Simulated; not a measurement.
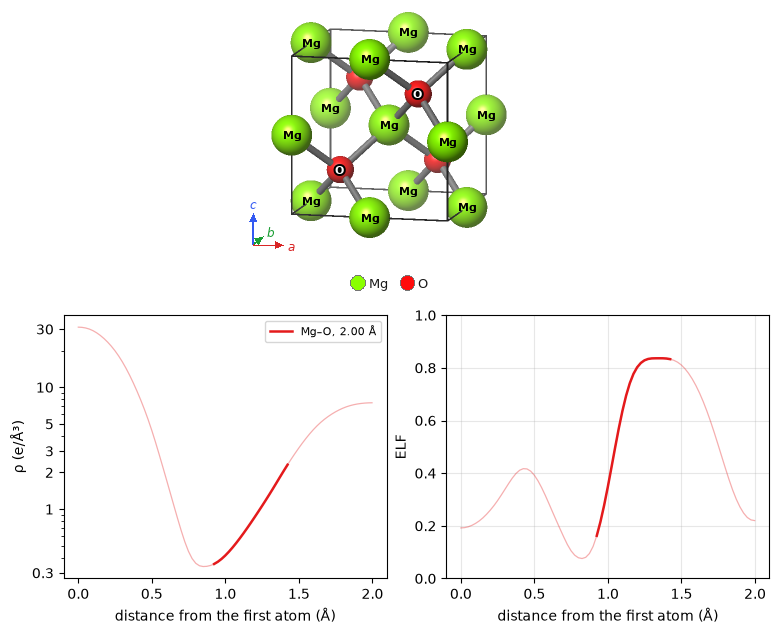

*MgO. Valence pseudo-density and electron localisation function along straight lines between neighbouring atoms. Thin, pale parts lie inside the atomic spheres. The structure is drawn too.*

Space group F-43m; a generated structure, not necessarily the stable one; the program warned that the cutoff is below the recommended one.

All numbers below come from an electronic-structure code, Kohn-Sham DFT of a periodic cell, PBE, built-in PAW.

Core electrons are frozen (PAW), and the valence fields are smoothed inside the atomic spheres.

**What kind of bonding do the profiles show?**

Mg–O (2.00 Å): the density is about 0.42 e/Å³ at the midpoint; the ELF peaks at about 0.85 in the valence shell of O, 0.6 Å from its nucleus, and is about 0.35 at the midpoint (a closed-shell, largely ionic contact).

The PBE single point behind this (2 atoms in its input) took 0.82 s of wall time on 2 threads of Intel Xeon at 2.7 GHz, with a peak memory of 0.29 GiB. The host was shared, so the time is rough. The program was a development build.
